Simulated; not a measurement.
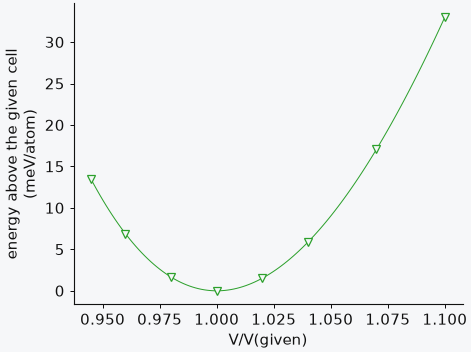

The picture above shows the energy above the given cell against V/V(given) for CdTe, space group F-43m (No. 216) (cell built by us, not taken from a database).

Structure:
```yaml
crystal:
  lattice:
    - [0.00000, 3.30909, 3.30909]
    - [3.30909, 0.00000, 3.30909]
    - [3.30909, 3.30909, 0.00000]
  atoms:
    - { symbol: Cd, position: [0.00000, 0.00000, 0.00000] }
    - { symbol: Te, position: [0.25000, 0.25000, 0.25000] }
```

How it was computed, with an electronic-structure code: plane-wave density functional theory, PAW datasets, Gaussian smearing 0.05 eV: equation of state, the given cell scaled in volume with shape and atoms relaxed at each volume (as far as symmetry leaves them free); third-order Birch-Murnaghan fit. Level: PBE, no spin polarisation.

- PAW set: soft_2
- wave cutoff: 420 eV
- k mesh: 10×10×10

V(given) is 36.23 Å³/atom.

From this curve and the settings, what does the calculation give for the pressure and gap on the k mesh at the same points?

The pressure falls from 2.277 GPa at V/V(given) 0.945 to −2.665 GPa at 1.100, and changes sign near 1.000. The gap on the k mesh stays open and runs from 0.754 eV at V/V(given) 0.945 to 0.316 eV at 1.100.

```json
{"V/V(given)": "0.945", "pressure (GPa)": "2.277", "gap on the k mesh (eV)": "0.754"}
{"V/V(given)": "0.960", "pressure (GPa)": "1.583", "gap on the k mesh (eV)": "0.707"}
{"V/V(given)": "0.980", "pressure (GPa)": "0.747", "gap on the k mesh (eV)": "0.645"}
{"V/V(given)": "1.000", "pressure (GPa)": "0.002", "gap on the k mesh (eV)": "0.586"}
{"V/V(given)": "1.020", "pressure (GPa)": "-0.662", "gap on the k mesh (eV)": "0.528"}
{"V/V(given)": "1.040", "pressure (GPa)": "-1.253", "gap on the k mesh (eV)": "0.473"}
{"V/V(given)": "1.070", "pressure (GPa)": "-2.021", "gap on the k mesh (eV)": "0.393"}
{"V/V(given)": "1.100", "pressure (GPa)": "-2.665", "gap on the k mesh (eV)": "0.316"}
```

Time and hardware: 8 of the runs behind this (PBE single point; inputs of 2 atoms) took 3.5 to 25 s of wall time each (median 3.6 s), on 2 threads of Arm Neoverse V2. Launch command: `dft run input.yaml --threads 2 --pin off --max-ram 2662MiB --backend cpu --events-out ev --progress --plain --runs-dir out`. The hosts were shared with other jobs. The program was a development build.
